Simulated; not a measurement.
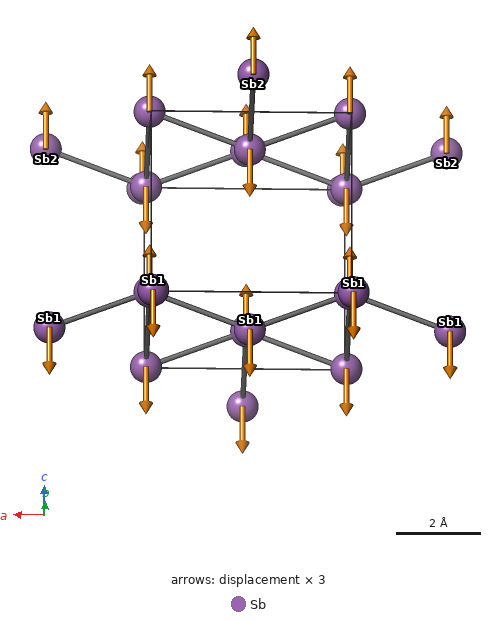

This is a relaxation of crystalline Sb (a generated structure, set up in Cmme) (coarse preliminary run). The starting structure is drawn; orange arrows show the displacements (the part carried along by the change of the cell is left out), 3 times their true length.

Style: ball-and-stick. Shown: the conventional cell (2 times the calculation's cell), from a free direction. Lengths and directions refer to the drawn axes.

Method: DFT PBE, scalar-relativistic, plane waves, PAW. Set-up: plane-wave cutoff 420 eV; k-point mesh 6 × 6 × 4; occupations gaussian; smearing width 0.1 eV; no spin polarisation; cell and atoms relaxed; force threshold 0.04 eV/Å; at most 70 steps.

Question: What happened in the run?

Answer: Over 6 accepted moves (8 points after the start) the energy falls by 706 meV per atom. The largest force component goes from 3.2 to 0.012 eV/Å. Pressure: 19.93 GPa at the start and 0.02 GPa at the end. The line search rejected the trial step at point 5 of the run, counted from 0. The SCF was repeated once at an unchanged geometry on a basis and grid sized afresh for the cell, which shifted the energy by 0.1 meV per atom at most. The largest moves relative to the cell, 0.40 Å, are those of Sb1 and Sb2. Sb1 goes along −c. The drawn cell changes as follows: a 4.783 → 4.943 Å (+3.3 %), b 5.481 → 5.401 Å (−1.5 %), c 4.559 → 4.435 Å (−2.7 %); the volume changes by −1.0 %. Near-neighbour distances that change, for instance: Sb1–Sb2 2.566 → 3.005 Å, Sb1–Sb2 (another image) 2.894 → 3.196 Å. Among the angles between lasting bonds that change: Sb2–Sb1–Sb2 142.5° → 115.3°, Sb2–Sb1–Sb2 137.5° → 110.6°, Sb2–Sb1–Sb2 83.3° → 72.3°. The space group stays Cmme (No. 67).

Cost: the PBE cell relaxation behind this (2 atoms in its input) took 22 s (wall time) on one thread of Arm Neoverse V2, with a peak memory of 0.33 GiB. The command was `dft run input.yaml --threads 1 --pin off --max-ram 2560MiB --backend cpu --events-out ev --progress --plain --runs-dir out`. The host was shared, so the time is rough. The program was a development build.
